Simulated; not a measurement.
## LuBi: geometry relaxation (part 1 of 2)

The run: geometry relaxation of LuBi (4 atoms in the cell). Method and program: DFT, r2SCAN+rVV10, plane waves, PAW, no spin polarisation.

The structure was built on a prototype by a generator. The geometry comes from this level: PBEsol. Figures and captions count atoms from 1; the log counts them from 0 in places.

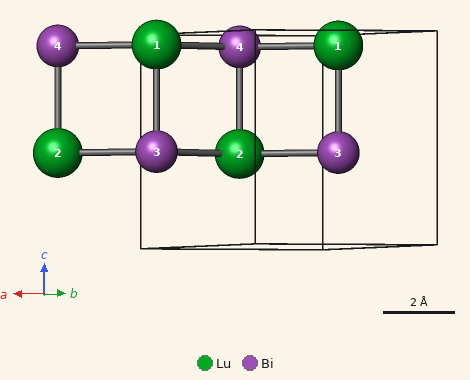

Figure 1. The starting structure (ball-and-stick view of the cell of the calculation, repeated 2 × 1 × 1, seen at an oblique angle; atoms are numbered from 1 in the order of the input). Near neighbours in the crystal (not all of them lie inside the picture): Lu has 5 Bi at 3.01 to 3.04 Å; Bi has 5 Lu at 3.01 to 3.04 Å.

## Input
```yaml
crystal:
  lattice:
    - [5.2159092477, 0.0, 0.0]
    - [-2.6079546239, 4.5171099124, 0.0]
    - [0.0, 0.0, 6.0748927393]
  atoms:
    - { symbol: Lu, position: [0.3333333333, 0.6666666667, -0.0624995137] }
    - { symbol: Lu, position: [0.6666666667, 0.3333333333, 0.4375004863] }
    - { symbol: Bi, position: [0.3333333333, 0.6666666667, 0.4374995137] }
    - { symbol: Bi, position: [0.6666666667, 0.3333333333, 0.9374995137] }
kpoints:
  mp_grid: { grid: [6, 6, 4] }
hamiltonian:
  xc: r2scan
  dispersion: rvv10
scf:
  occupations: { method: fermi_dirac, width: 0.03 }
relax:
  f_tol: 0.01
  cell: {}
  max_steps: 120
```

Command:
```bash
dft run input.yaml --threads 2 --pin off --max-ram 2211MiB --backend cpu --events-out ev --progress --plain --runs-dir out
```

## Log
```
Warning: the atoms were moved onto the symmetric positions of the space group found under crystal.symmetry.tolerance 1.0e-5 (fractional; no operation is sought that the atoms, as they stand in a round, miss by more than twice it, and no atom is moved by as much as it), and the run uses the moved positions. Before a round's move an operation carried an atom to 5.91e-6 Å from where it should land, the largest such distance. Atom 0 (counting from 0) moved farthest, by 2.95e-6 Å; the longest move in fractions of the cell, of whichever atom, is 0.04 of the tolerance, in 1 round. To run the atoms as typed, lower crystal.symmetry.tolerance until the operations that they miss are no longer found, or set crystal.symmetry.detect: false (a key that needs symmetry detection or time reversal refuses this as the deck is read). The positions used, in the order of the run's atom list: position: [0.3333333333333333, 0.6666666666666666, -0.06250000000000006]; position: [0.6666666666666666, 0.3333333333333333, 0.4375]; position: [0.3333333333333333, 0.6666666666666666, 0.4375]; position: [0.6666666666666666, 0.3333333333333333, 0.9375]; The lattice was moved too: crystal.lattice keeps the space group found at crystal.symmetry.tolerance 1.0e-5 only nearly: the operation that it misses by the most changes a squared length by the fraction 3.32e-11. The run uses the lattice that is a stretch of the typed one, with no rotation, onto the one that keeps every operation to a double's rounding (on a very oblique basis the stretch itself rounds by more); the deck's lattice vector that moved farthest moved by 4.40e-11 Å. To run the lattice as typed, set crystal.symmetry.detect: false, as for the atoms. crystal.lattice made exact, in Å and degrees: [[5.215909247733267, 2.886735745649278e-11, 0.0], [-2.6079546238916334, 4.517109912356756, 0.0], [0.0, 0.0, 6.0748927393]]. Pasted over the deck's crystal.lattice, beside positions in fractional coordinates, it runs the same cell (given as lengths and angles, that cell in the form's own orientation, a rigid turn of the misfit's size from the one run here, for which a checkpoint.post_process_only pass over this run's state can be refused: where this run relaxes nothing, give such a pass this deck's own crystal.lattice, as typed; behind a relaxation, as crystal.lattice, the state's own cell, identity.cell in its checkpoint.json), and a matrix so pasted ends this notice, except on a very skew basis of the lattice, where the rounding of the pasted numbers themselves can read as a misfit: the cell is then moved again, and that move is told again. The lattice as run is in this notice's lattice.as_run_ang field (Run.prep()["deck_notices"] in Python, the deck_notice line of an events file, deck_notices of dft run --dry-run=json, or deck_notices in record.json in the deck's checkpoint.write directory).
Engine: dft, aarch64-unknown-linux-gnu
Pseudopotentials: kind: paw
Pseudopotential: Lu, paw, valence charge 25, recommended cutoff 500 eV (meta_gga), Lu.paw
Pseudopotential: Bi, paw, valence charge 15, recommended cutoff 500 eV (meta_gga), Bi.paw
Functional definition: r2SCAN+rVV10
  parameter k0 = 0.174
  parameter k1 = 0.065
  parameter a1 = 4.9479
  exchange = r2scan_x(k0 = k0, k1 = k1, a1 = a1)
  correlation = r2scan_c + rvv10(11.95, 0.0093)
Crystal: 4 atoms, lattice volume = 143.130 Å³
Basis set: ecut = 500 eV, 3635 PW (Γ), exchange–correlation on 180×180×200 points (64 copies of the dense FFT grid, shifted against one another)
Bands: 48, of which v1, the nominal top of the filled ones, is band 40 counted from 1 (39 counted from 0)
Symmetry: 24 space group operations
Space group: P63/mmc (ITA 194), of the structure as read, at distance tolerance 5.2e-5 Å
k-points: 21 of 144
Non-local potential: Lu, projectors of the file, l = 0: 3, l = 1: 2, l = 2: 2, l = 3: 3
Non-local potential: Bi, projectors of the file, l = 0: 2, l = 1: 2, l = 2: 2, l = 3: 2
PAW form: soft (Blöchl's): semilocal exchange-correlation on the pseudo side does not see the compensation charge
rVV10 density: all electrons in the spheres
PAW frozen core: Lu, regenerated for the run's functional (the file was generated under x = pbe(κ = 0.804, μ = 0.2195149727645171), c = pbe(β = 0.06672455060314922))
PAW frozen core: Bi, regenerated for the run's functional (the file was generated under x = pbe(κ = 0.804, μ = 0.2195149727645171), c = pbe(β = 0.06672455060314922))
PAW one-centre angular grid: Lu, 974 points (default); XC on 160 Gauss nodes
PAW one-centre angular grid: Bi, 590 points (default); XC on 160 Gauss nodes
Initial density: superposition of atomic densities (neutral atoms: chi_scale 0, normalization atom), corrected by the library's trained network
Initial wavefunctions: pseudopotential atomic-orbital guess
Functional: x = r2scan, c = r2scan + rvv10(b = 11.95, C = 0.0093); τ floored in thin density (d = 2e-4 eV/Å³)
SCF iter   1: F=—  HF=-54299.935966 eV  |F-HF|=—  |Δ(HF+E_count)|=         —  Δρ=5.69e-3  dr2=2.98e-2  dr2_τ=2.59e-2  ethr=1.77e-3  ⟨swp⟩=6.7  Hψ=3717  notcnv=0
preconditioner: auto → Resta (q_TF=auto, 2.476 Å⁻¹)  ε∞=3.7  [insulator: Δε(μ)=0.270 eV  Ē_g=16.404 eV  σ=0.030 eV  W_gap=0.50  n_scr=28 (ndim 8)  ℏωp=27.1 eV  f_vac=0.153  D(μ)=0.23/eV (n_scr^D=0)  ε∞_Penn≈3.7]
SCF iter   2: F=—  HF=-54299.959159 eV  |F-HF|=—  |Δ(HF+E_count)|=   2.32e-2  Δρ=4.45e-3  dr2=2.70e-2  dr2_τ=4.60e-3  ethr=3.73e-5  ⟨swp⟩=3.4  Hψ=2342  notcnv=0  defer=53
SCF iter   3: F=—  HF=-54299.943651 eV  |F-HF|=—  |Δ(HF+E_count)|=   1.55e-2  Δρ=2.26e-3  dr2=7.23e-3  dr2_τ=4.19e-4  ethr=3.38e-5  ⟨swp⟩=3.0  Hψ=1975  notcnv=0  defer=35
automatic band count: iteration 3 solves 47 bands in place of 48: the levels show a gap, and the empty bands left out lie too high to hold charge; the band table lists the bands solved (type scf.n_extra_bands for more)
SCF iter   4: F=—  HF=-54299.943966 eV  |F-HF|=—  |Δ(HF+E_count)|=   3.15e-4  Δρ=2.54e-4  dr2=1.23e-4  dr2_τ=6.54e-6  ethr=9.04e-6  ⟨swp⟩=2.3  Hψ=1852  notcnv=0  defer=40
SCF iter   5: F=—  HF=-54299.944065 eV  |F-HF|=—  |Δ(HF+E_count)|=   9.92e-5  Δρ=1.31e-4  dr2=4.30e-5  dr2_τ=1.57e-6  ethr=1.53e-7  ⟨swp⟩=2.0  Hψ=1787  notcnv=0  defer=19
automatic band count: iteration 5 solves 46 bands in place of 47: the levels show a gap, and the empty bands left out lie too high to hold charge; the band table lists the bands solved (type scf.n_extra_bands for more)
SCF iter   6: F=—  HF=-54299.944105 eV  |F-HF|=—  |Δ(HF+E_count)|=   4.00e-5  Δρ=3.65e-5  dr2=4.41e-6  dr2_τ=4.67e-7  ethr=5.38e-8  ⟨swp⟩=2.0  Hψ=1788  notcnv=0  defer=19
SCF iter   7: F=—  HF=-54299.944104 eV  |F-HF|=—  |Δ(HF+E_count)|=   8.81e-7  Δρ=1.11e-5  dr2=3.42e-7  dr2_τ=3.77e-9  ethr=5.52e-9  ⟨swp⟩=2.0  Hψ=1788  notcnv=0  defer=19
SCF iter   8: F=-54299.944104 eV  HF=-54299.944104 eV  |F-HF|=1.89e-10  |Δ(HF+E_count)|=   5.44e-8  Δρ=2.53e-6  dr2=9.70e-9  dr2_τ=2.05e-9  ethr=1.25e-10  ⟨swp⟩=5.1  Hψ=4317  notcnv=0
SCF 1 converged in 8 iterations: F = -54299.944104 eV  dr2 = 9.70e-9
  greatest PAW one-centre occupation: 0.996 electrons in one spin orbital (limit 2), on the Lu atom at site 1 (counted from 0), in its partial waves of l = 0
relax step   1: F+E_penalty+E_count = -54299.94410443 eV  Δ(F+E_penalty+E_count) = +0.000e0 eV  max|allowed force component| = 1.110e-16 eV/Å  Δτ_max = 0.0000 Å  P = +0.496 GPa  Ω = 143.130 Å³  (8 SCF iters, dr2 threshold 1.00e-7 eV, accepted)
Crystal: 4 atoms, lattice volume = 145.682 Å³
Basis set: ecut = 500 eV, 3707 PW (Γ), exchange–correlation on 180×180×200 points (64 copies of the dense FFT grid, shifted against one another)
rVV10 density: all electrons in the spheres
Initial density: handed on by an earlier stage of this run
Initial wavefunctions: those handed on with the density
iter 1 solved again at ethr=4.77e-6 eV; its pass at ethr=3.10e-3 eV (dr2=3.81e-3 eV) is discarded
SCF iter   1: F=—  HF=-54299.926572 eV  |F-HF|=—  |Δ(HF+E_count)|=         —  Δρ=1.12e-3  dr2=4.24e-3  dr2_τ=1.52e-2  ethr=4.77e-6  ⟨swp⟩=2.6  Hψ=5221  notcnv=0
automatic band count: iteration 1 solves 46 bands in place of 48: the levels show a gap, and the empty bands left out lie too high to hold charge; the band table lists the bands solved (type scf.n_extra_bands for more)
preconditioner: auto → Resta (q_TF=auto, 2.469 Å⁻¹)  ε∞=3.9  [insulator: Δε(μ)=0.331 eV  Ē_g=15.885 eV  σ=0.030 eV  W_gap=0.50  n_scr=28 (ndim 8)  ℏωp=26.8 eV  f_vac=0.153  D(μ)=0.23/eV (n_scr^D=0)  ε∞_Penn≈3.9]
SCF iter   2: F=—  HF=-54299.944961 eV  |F-HF|=—  |Δ(HF+E_count)|=   1.84e-2  Δρ=5.56e-4  dr2=8.47e-4  dr2_τ=1.85e-5  ethr=4.77e-6  ⟨swp⟩=2.0  Hψ=1933  notcnv=0
SCF iter   3: F=—  HF=-54299.944837 eV  |F-HF|=—  |Δ(HF+E_count)|=   1.24e-4  Δρ=2.21e-4  dr2=1.27e-4  dr2_τ=2.56e-6  ethr=1.06e-6  ⟨swp⟩=2.0  Hψ=1420  notcnv=0
SCF iter   4: F=—  HF=-54299.944800 eV  |F-HF|=—  |Δ(HF+E_count)|=   3.76e-5  Δρ=1.32e-4  dr2=4.81e-5  dr2_τ=4.21e-6  ethr=1.58e-7  ⟨swp⟩=2.0  Hψ=1807  notcnv=0
SCF iter   5: F=—  HF=-54299.944798 eV  |F-HF|=—  |Δ(HF+E_count)|=   2.00e-6  Δρ=3.35e-5  dr2=4.14e-6  dr2_τ=9.99e-7  ethr=6.01e-8  ⟨swp⟩=2.0  Hψ=1428  notcnv=0
SCF iter   6: F=-54299.944797 eV  HF=-54299.944797 eV  |F-HF|=1.23e-8  |Δ(HF+E_count)|=   4.81e-7  Δρ=1.40e-5  dr2=3.74e-7  dr2_τ=1.57e-8  ethr=5.00e-10  ⟨swp⟩=4.0  Hψ=4985  notcnv=0
SCF 2 converged in 6 iterations: F = -54299.944797 eV  dr2 = 3.74e-7
relax step   2: F+E_penalty+E_count = -54299.94479714 eV  Δ(F+E_penalty+E_count) = -6.927e-4 eV  max|allowed force component| = 1.527e-16 eV/Å  Δτ_max = 0.0000 Å  P = -0.402 GPa  Ω = 145.682 Å³  energy of the carried Pulay correction = -5.238e-4 eV  (6 SCF iters, dr2 threshold 4.00e-7 eV, accepted)
Crystal: 4 atoms, lattice volume = 144.526 Å³
rVV10 density: all electrons in the spheres
iter 1 solved again at ethr=6.55e-7 eV; its pass at ethr=3.10e-3 eV (dr2=5.24e-4 eV) is discarded
```

Time and hardware: the r2SCAN+rVV10 relaxation behind this (4 atoms in its input) took 39 s of wall time on 2 threads of Arm Neoverse V2, with a peak memory of 0.99 GiB. The host was shared, so the time is rough. The program was a development build.
